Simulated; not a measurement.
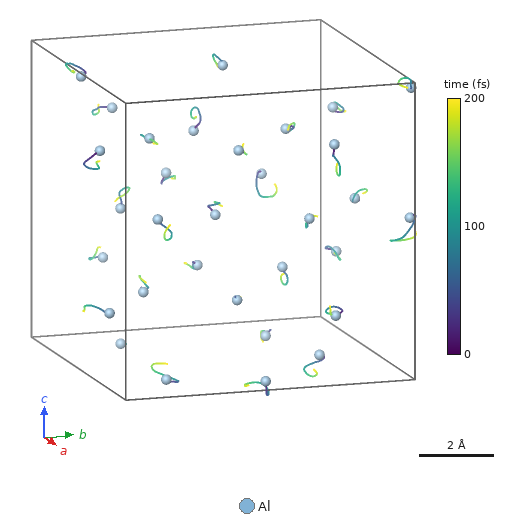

Molecular dynamics of a 32-atom cell of Al, 200 fs long. It starts from the last geometry of an earlier run, with fresh velocities. Lines trace each atom's path, coloured by time; spheres stand at the starting positions. Seen slightly off an axis in the simulation cell.

Level of theory: DFT PBEsol, scalar-relativistic, plane waves, PAW. Set-up: plane-wave cutoff 420 eV; k-point mesh 2 × 2 × 2; Fermi-Dirac smearing 0.1 eV; volume 1.05 times that of the reference cell; Langevin thermostat and barostat (NPT); set temperature 630 K; time step 2 fs; friction 0.005 per fs; target pressure 0 GPa.

The input:
```yaml
crystal:
  lattice:
    - [8.23281, 0.0, 0.0]
    - [0.0, 8.23281, 0.0]
    - [0.0, 0.0, 8.23281]
  atoms:
    - { symbol: Al, position: [0.48849853, 0.01220967, -0.01891022] }
    - { symbol: Al, position: [0.76307232, 0.21709122, 0.00422554] }
    - { symbol: Al, position: [0.78504783, 0.01372189, 0.246637] }
    - { symbol: Al, position: [-0.02289516, -0.00598912, -0.02079702] }
    - { symbol: Al, position: [0.27572551, 0.21843218, 0.02142694] }
    - { symbol: Al, position: [0.5086232, 0.4950644, -0.00995602] }
    - { symbol: Al, position: [0.7403565, 0.75429811, 0.04548954] }
    - { symbol: Al, position: [0.21117596, -0.01534308, 0.26581465] }
    - { symbol: Al, position: [0.506525, 0.22138888, 0.24405686] }
    - { symbol: Al, position: [0.74161976, 0.46885376, 0.25006379] }
    - { symbol: Al, position: [0.48017816, -0.03847526, 0.50335589] }
    - { symbol: Al, position: [0.71863144, 0.20212207, 0.53515706] }
    - { symbol: Al, position: [0.71623317, 0.00298643, 0.77986615] }
    - { symbol: Al, position: [-0.00435381, 0.48481715, 0.02938606] }
    - { symbol: Al, position: [0.25967896, 0.72458213, 0.00923414] }
    - { symbol: Al, position: [0.01566058, 0.24205815, 0.25510076] }
    - { symbol: Al, position: [0.24083724, 0.4948469, 0.25966501] }
    - { symbol: Al, position: [0.48166805, 0.71045873, 0.28969133] }
    - { symbol: Al, position: [-0.03672183, -0.00574394, 0.53851136] }
    - { symbol: Al, position: [0.25480116, 0.22461072, 0.47254394] }
    - { symbol: Al, position: [0.52426307, 0.46455743, 0.49146271] }
    - { symbol: Al, position: [0.77017136, 0.70993582, 0.51405974] }
    - { symbol: Al, position: [0.24857971, -0.03913971, 0.76080519] }
    - { symbol: Al, position: [0.51035502, 0.24140501, 0.76140462] }
    - { symbol: Al, position: [0.76670484, 0.46570815, 0.75968939] }
    - { symbol: Al, position: [-0.00889231, 0.72881792, 0.2326054] }
    - { symbol: Al, position: [0.01352316, 0.46082619, 0.52436929] }
    - { symbol: Al, position: [0.13485222, 0.75164945, 0.52711541] }
    - { symbol: Al, position: [0.03605886, 0.26702559, 0.76194956] }
    - { symbol: Al, position: [0.27254211, 0.47140402, 0.7207662] }
    - { symbol: Al, position: [0.48964388, 0.71940069, 0.75645087] }
    - { symbol: Al, position: [-0.06942887, 0.74389758, 0.79561252] }
basis:
  ecutwfc: 420.0
kpoints:
  mp_grid: { grid: [2, 2, 2] }
hamiltonian:
  xc: pbesol
scf:
  occupations: { method: fermi_dirac, width: 0.1 }
  lower_state_search: "off"
md:
  timestep: 2
  n_steps: 100
  ensemble: npt_langevin
  temperature: 630.0
  initial_velocities: maxwell_boltzmann
  seed: 370386
  friction: 0.005
  pressure: 0.0
  fix_cell: [shape]
```

Launched with:
```bash
dft run input.yaml --threads 2 --pin off --max-ram 5120MiB --backend cpu --events-out ev --progress --plain --runs-dir out
```

### Describe the motion.

Root-mean-square distances from the starting positions over the second half, with the common drift of all atoms taken out: Al 0.47 Å. That is small against the typical shortest distance between atoms in the first frame, about 2.6 Å: the atoms vibrate about their sites and the arrangement holds. The mean temperature in the second half is 688 K (standard deviation 67 K). The potential energy in the second half lies on average 40.8 meV per atom below the first frame. The mean pressure there is 0.8 GPa. The volume ends −0.5 % from the start. The conserved quantity stays between −0.055 and 0.007 meV per atom of its start. A straight-line fit has a slope that amounts to −0.003 meV per atom over 200 fs (under 0.1 % of the mean kinetic energy), and the ripple about it is 0.2 % of the kinetic energy's fluctuation. With a drift under 2 % and a ripple under 7 %, the integration is accurate.

Limits of the set-up: the k-point mesh may be coarse for a cell with partly filled bands.

Cost: 13 min on 2 threads of Arm Neoverse V2 (shared host), peak memory 1.2 GiB.
